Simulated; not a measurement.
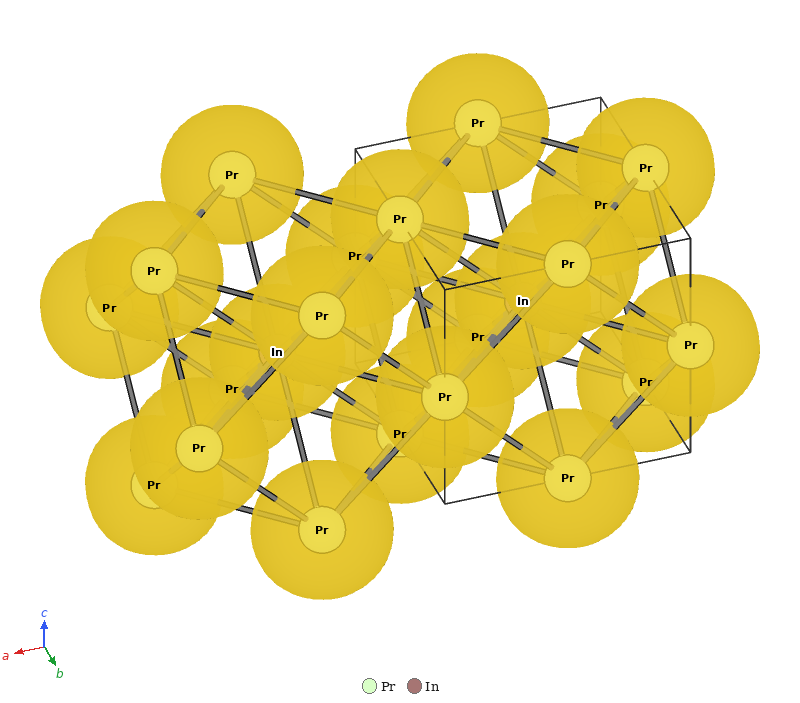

Figure. Pr3In. Isosurface of the valence pseudo-density at 0.2 e/Å³ (yellow), seen at an oblique angle. Sticks mark near contacts.

Space group Pm-3m; a generated structure, not necessarily the stable one; computed without spin polarisation; no Hubbard U on the f states and no spin–orbit coupling.

Method: DFT PBE, scalar-relativistic, plane waves, PAW; 4f electrons in the core of a trivalent norm-conserving potential.

### Which contacts does the surface bridge?

At this value the density breaks into separate islands; it holds about 80 % of the electrons treated as valence (semicore included). It bridges none of the near contacts. It is pinched off along the sampled Pr–Pr (3.55 Å) and Pr–In (3.55 Å) contacts. On the grid the lowest density along these lines, outside the cores, is 0.11 e/Å³ (Pr–Pr, 3.55 Å) and 0.12 e/Å³ (Pr–In, 3.55 Å).

### Does the calculation make it a metal, or give it a gap?

It has no gap at the Fermi level in this calculation.

Timing: the PBE single point behind this (4 atoms in its input) took 44 s on one thread of Arm Neoverse V2, with a peak memory of 0.56 GiB. Command: `dft run input.yaml --threads 1 --pin off --max-ram 2816MiB --backend cpu --events-out ev --progress --plain --runs-dir out`. The host was shared, and the program was a development build.
